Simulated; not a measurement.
## Electronic structure of Li₃H₄ in real space

```
Li H
1.0
     3.71963   -3.71963    0.00000
     3.71963    3.71963    0.00000
     0.00000    0.00000   25.98449
Li H
3 4
Cartesian
  3.7196 1.8598 8.1672
  1.8598 0.0000 7.8068
  5.5794 0.0000 7.8068
  3.7196 3.5949 7.9183
  3.7196 0.1248 7.9183
  1.9846 1.8598 7.9183
  5.4547 1.8598 7.9183
```

A structure generated by program, which may or may not match a known phase; computed without spin polarisation.

Level of theory: DFT PBE, scalar-relativistic, plane waves, PAW.

Core electrons are frozen (PAW), and the valence fields are smoothed inside the atomic spheres.

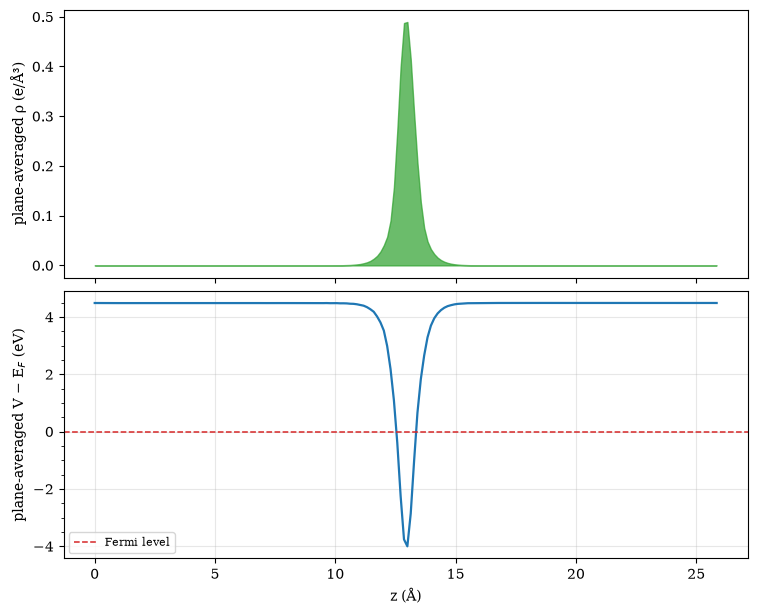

Figure 1. Plane average of the electrostatic potential energy of an electron and of the valence charge density (pseudo) across the slab.

Q: Read off the work function of this surface.

A: The potential is flat in the vacuum, 4.48 eV above the Fermi level; this is the work function, the same on both faces.

Q: How thick is the slab, and how wide the vacuum?

A: The outermost nuclei are 0.4 Å apart, in 1 atomic plane; the rest of the cell's height, 25.6 Å, is vacuum.

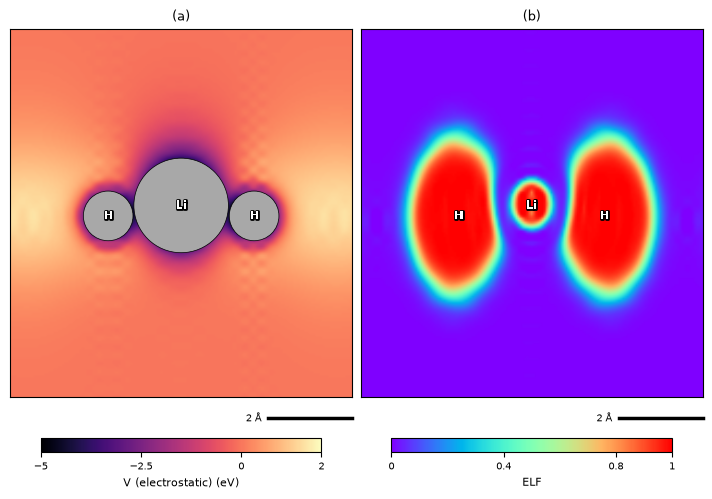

Figure 2. (a) electrostatic potential (local pseudopotential plus Hartree) felt by an electron; (b) ELF on the (110) plane of the calculation cell, a cut from vacuum to vacuum. Grey discs cover the atomic cores in the potential map.

Q: What does the map show?

A: The plane passes through Li and H nuclei. Li–H (1.75 Å): the ELF climbs to about 1 towards the hydrogen. The features right at Li lie inside the PAW spheres, where the map follows smoothed inner orbitals and isn't to be read closely.

Q: Metal or insulator at this level of theory?

A: It is gapless in this calculation (a metal or semimetal).

Timing: the PBE cell relaxation behind this (7 atoms in its input) needed 61 s of wall time on one thread of Arm Neoverse V1, with a peak memory of 0.58 GiB. The command was `dft run input.yaml --threads 1 --pin off --max-ram 2048MiB --backend cpu --events-out ev --progress --plain --runs-dir out`. The host was shared, so the time is rough. The program was a development build.
